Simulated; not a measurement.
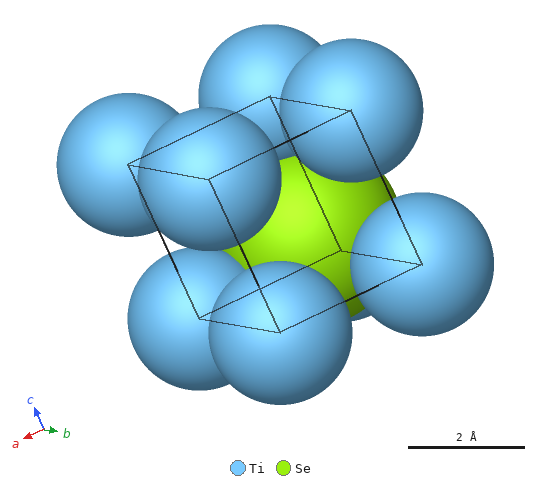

Space-filling representation of a periodic structure, projected from a general direction. One simulation cell is framed, with atoms on its boundary repeated.

The calculation's input:
```yaml
crystal:
  lattice:
    - [0.0, 2.8681904936, 2.8681904936]
    - [2.8681904936, 0.0, 2.8681904936]
    - [2.8681904936, 2.8681904936, 0.0]
  atoms:
    - { symbol: Ti, position: [0.0, 0.0, 0.0], spin: 1.05 }
    - { symbol: Se, position: [0.25, 0.25, 0.25] }
basis:
  ecutwfc: 420
  ecutrho_ratio: 4
kpoints:
  mp_grid: { grid: [10, 10, 10] }
hamiltonian:
  xc: pbe
scf:
  occupations: { method: gaussian, width: 0.05 }
output:
  forces: true
  stress: true
  eigenvalues: true
  populations: true
magnetization:
  spin_polarized: true
```
Run as:
```sh
dft run input.yaml --threads 2 --pin off --max-ram 2662MiB --backend cpu --events-out ev --progress --plain --runs-dir out
```

Theory: DFT PBE, scalar-relativistic, plane waves, PAW. Numerical settings: plane waves up to 420 eV, a 10×10×10 mesh of k-points, Gaussian smearing of 0.05 eV, collinear spins.

> What does the calculation say: metal or gapped?

A metal: bands cross the Fermi level.

> Would the cell expand or shrink if it could?

The computed pressure is 2.1 GPa (compressed: it would expand).

> Is the solution magnetic?

Yes: the net moment is 1.1 μB and the absolute magnetisation 1.1 μB for the cell drawn.

Origin of the cell: a structure type filled with these elements by a generator (whether the compound takes this form wasn't checked). The cell was then strained or its atoms displaced on purpose. The program was used for an electronic-structure calculation on it.

A run of the PBE single point behind this (2 atoms in its input) took 13 s on 2 threads of Arm Neoverse V2, with a peak memory of 0.51 GiB. The host was shared, so the time is rough. The program was a development build.
